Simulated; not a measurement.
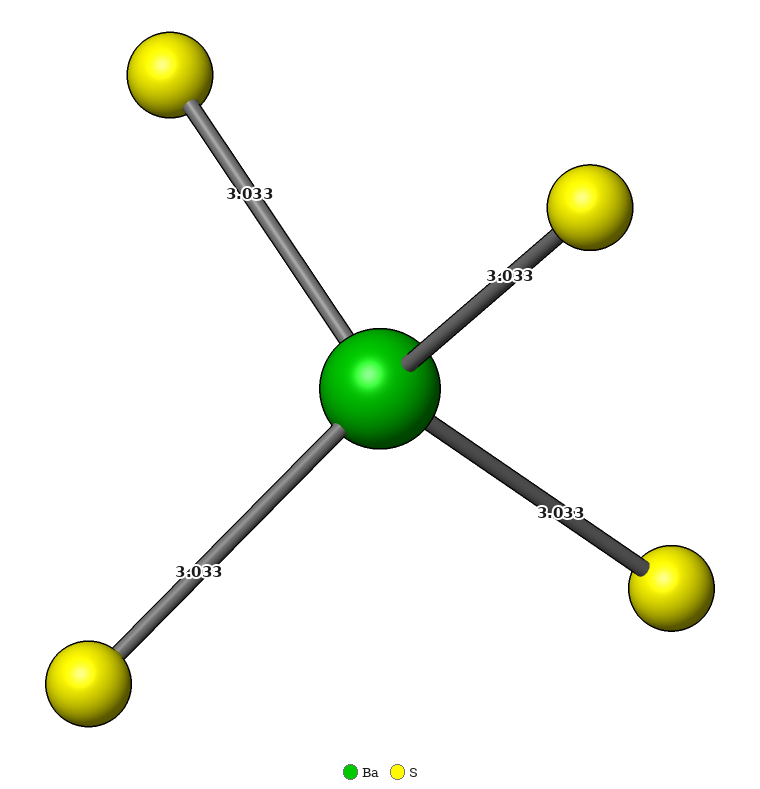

The surroundings of site Ba1 (at 0.000, 0.000, 0.000) in BaS in space group F-43m, with bond lengths in Å.

Origin of the cell: coordinates from a relaxation with the program, DFT, r2SCAN+rVV10, plane waves, PAW.

```
CELL_PARAMETERS angstrom
7.00367 0.00000 0.00000
0.00000 7.00367 0.00000
0.00000 0.00000 7.00367
ATOMIC_POSITIONS crystal
Ba 0.00000 0.00000 0.00000
S 0.25000 0.25000 0.25000
Ba 0.00000 0.50000 0.50000
S 0.25000 0.75000 0.75000
Ba 0.50000 0.00000 0.50000
S 0.75000 0.25000 0.75000
Ba 0.50000 0.50000 0.00000
S 0.75000 0.75000 0.25000
```

Bond valence s = exp((R0 − d)/b), R0 fitted to published crystal structures with b = 0.37 Å; R0 in Å: Ba2+–S 2.758.

Calculate the bond-valence sum of Ba1 from the bonds drawn.

4 × 0.476 = 1.90 v.u., against a formal valence of 2: a close match.

And over the whole structure?

| site | x, y, z | formal valence | bond-valence sum | difference |
| --- | --- | --- | --- | --- |
| Ba1 | 0.000, 0.000, 0.000 | +2 | 1.90 | -0.10 |
| S1 | 0.250, 0.250, 0.250 | −2 | 1.90 | -0.10 |

These sums include all anions within 5 Å. The global instability index (root mean square of the differences over all atoms) is 0.10 v.u.: little strain.

Run time: the r2SCAN+rVV10 relaxation behind this (2 atoms in its input) needed 15 s of wall time on 2 threads of AMD EPYC 7R13 (Zen 3), with a peak memory of 0.95 GiB. Command: `dft run input.yaml --threads 2 --pin off --max-ram 20275MiB --backend cpu --events-out ev --progress --plain --runs-dir out`. The host was shared, so the time is rough. The program was a development build.
